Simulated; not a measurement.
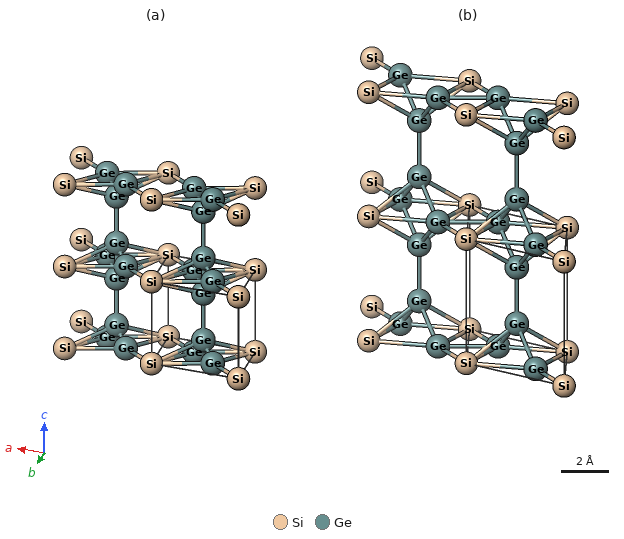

The structure of solid SiGe4 (a generated structure, set up in Cmmm) (coarse preliminary run) before (left) and after (right) a relaxation, at one scale.

Style: ball-and-stick. Shown: the cell of the calculation, repeated 2 × 1 × 2 with one cell outlined, from a free direction.

Computed with an electronic-structure code, DFT PBE, scalar-relativistic, plane waves, PAW.

Input file:
```yaml
crystal:
  lattice:
    - [2.43361251, -3.78257795, 0.0]
    - [2.43361251, 3.78257795, 0.0]
    - [0.0, 0.0, 3.65465093]
  atoms:
    - { symbol: Si, position: [0.0, 0.0, 0.0] }
    - { symbol: Ge, position: [0.5, 0.5, 0.78504086] }
    - { symbol: Ge, position: [0.5, 0.5, 0.21495914] }
    - { symbol: Ge, position: [0.63231536, 0.36768464, 0.0] }
    - { symbol: Ge, position: [0.36768464, 0.63231536, 0.0] }
basis:
  ecutwfc: 420
kpoints:
  mp_grid: { grid: [4, 4, 6] }
hamiltonian:
  xc: pbe
scf:
  occupations: { method: gaussian, width: 0.1 }
  lower_state_search: "off"
output:
  forces: true
  stress: true
  eigenvalues: true
relax:
  adjacent_minimum: "off"
  f_tol: 0.04
  max_steps: 70
  cell: { stress_tol: 0.4 }
```

Command:
```bash
dft run input.yaml --threads 1 --pin off --max-ram 2560MiB --backend cpu --events-out ev --progress --plain --runs-dir out
```

### What changed between the two?

The largest moves relative to the cell, 0.68 Å, are those of Ge4 and Ge5. Ge4 goes along [1 −1 0]. Si stays in place. The volume changes by +98.6 %, with a = b 4.498 → 5.619 Å (+24.9 %), c 3.655 → 5.541 Å (+51.6 %), γ 114.5° → 130.2°. Among the contacts that change: Ge4–Ge5 2.002 → 4.055 Å, Ge2–Ge3 1.571 → 3.030 Å, Ge2–Ge4 1.272 → 2.531 Å, Si1–Ge4 2.631 → 3.116 Å. Near contacts open: Ge2–Ge3 (1.57 → 3.03 Å). Among the angles between lasting bonds that change: Ge2–Si1–Ge2 144.2° → 114.7°, Si1–Ge3–Si1 144.2° → 114.7°, Si1–Ge3–Ge2 107.9° → 122.6°. The space group stays Cmmm (No. 65). After 21 accepted moves (26 points after the start) the energy has fallen by 159.402 eV per cell of the calculation. The largest force component goes from 210 to 0.034 eV/Å. The pressure goes from 631.99 to 0.12 GPa. The line search rejected the trial steps at points 10, 20 of the run, counted from 0. At 3 points the geometry stayed and the basis and grid were re-selected for the new cell (energy shift of 1.008 eV per cell of the calculation at most each time). The run took 2.5 min on 1 thread of Arm Neoverse V2, on a shared host, peak memory 0.5 GiB.
